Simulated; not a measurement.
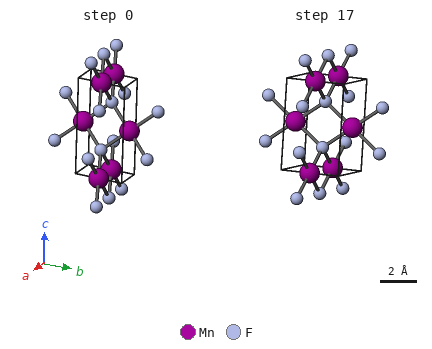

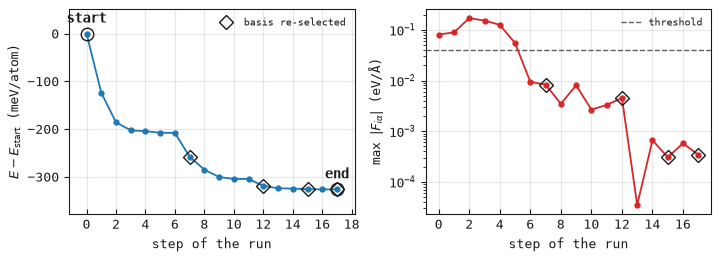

First and last geometry of a relaxation of a crystal of MnF (built on the tenorite_15 type) (coarse preliminary run), with the history of the run. The picture is a ball-and-stick view of the cell of the calculation, seen slightly off an axis.

Case: tenorite type (C2/c, No. 15).

The calculation used DFT PBE, scalar-relativistic, plane waves, PAW. Settings: plane-wave cutoff 420 eV; k-point mesh 6 × 6 × 4; occupations gaussian; smearing width 0.1 eV; collinear spin; cell and atoms relaxed; force threshold 0.04 eV/Å; at most 70 steps.

Q: Read the history and describe the run.

A: It converged. The largest moves relative to the cell, 0.39 Å, are those of F atoms. Mn stays in place. The volume changes by +32.6 %, with a = b 3.050 → 3.464 Å (+13.6 %), c 5.393 → 5.212 Å (−3.4 %), α 97.7° → 90.2°, β 97.7° → 90.2°, γ 72.3° → 89.9°. Near-neighbour distances that change, for instance: F–Mn 2.051 → 2.166 Å. Bond angles that change, for instance: Mn–F–Mn 145.8° → 111.7°, F–Mn–F 84.3° → 73.9°, F–Mn–F 95.7° → 106.1°. The space group, which depends on the tolerance, stays C2/c (No. 15). After 13 accepted moves (17 points after the start) the energy has fallen by 326 meV per atom. The largest force component goes from 0.081 to 0.00034 eV/Å. The pressure goes from 24.25 to 0.01 GPa. The SCF was repeated 4 times at an unchanged geometry on a basis and grid sized afresh for the cell, which shifted the energy by 49.9 meV per atom at most.

Timing: the PBE cell relaxation behind this (4 atoms in its input) took 3.2 min on one thread of Arm Neoverse V1, with a peak memory of 0.42 GiB. Launch command: `dft run input.yaml --threads 1 --pin off --max-ram 2560MiB --backend cpu --events-out ev --progress --plain --runs-dir out`. The host was shared with other jobs. The program was a development build.
